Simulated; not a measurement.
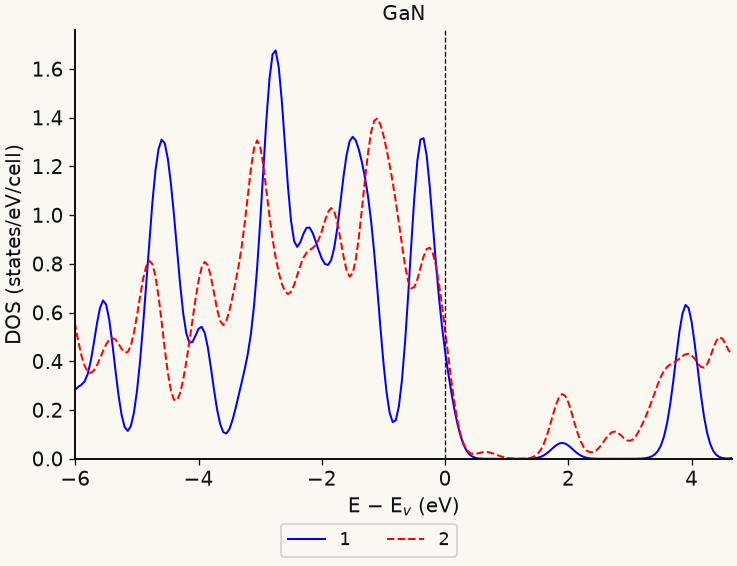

Total densities of states of GaN, space group Fm-3m (No. 225), 2 atoms in the cell, rocksalt type, by two methods on the same cell. The curves are built from the levels of the k mesh with Gaussians 0.4 eV wide, which also blur the band edges. Each is counted from its own valence-band top.

> Which curve is which? The methods: PBE, HSE06.

1 is HSE06; 2 is PBE. HSE06 gives a gap of 1.90 eV and PBE gives a gap of 0.66 eV.

Settings. HSE06: DFT, HSE06, plane waves, PAW, no spin polarisation, 6×6×6 k mesh, 420 eV cutoff. PBE: DFT, PBE, plane waves, PAW, no spin polarisation, 8×8×8 k mesh, 420 eV cutoff.

Run times: of two timed runs behind this (inputs of 2 atoms), the shorter needed 0.76 s of wall time and the longer 8.4 s, on 4 threads of Arm Neoverse N1. The hosts were shared, and the program was a development build.
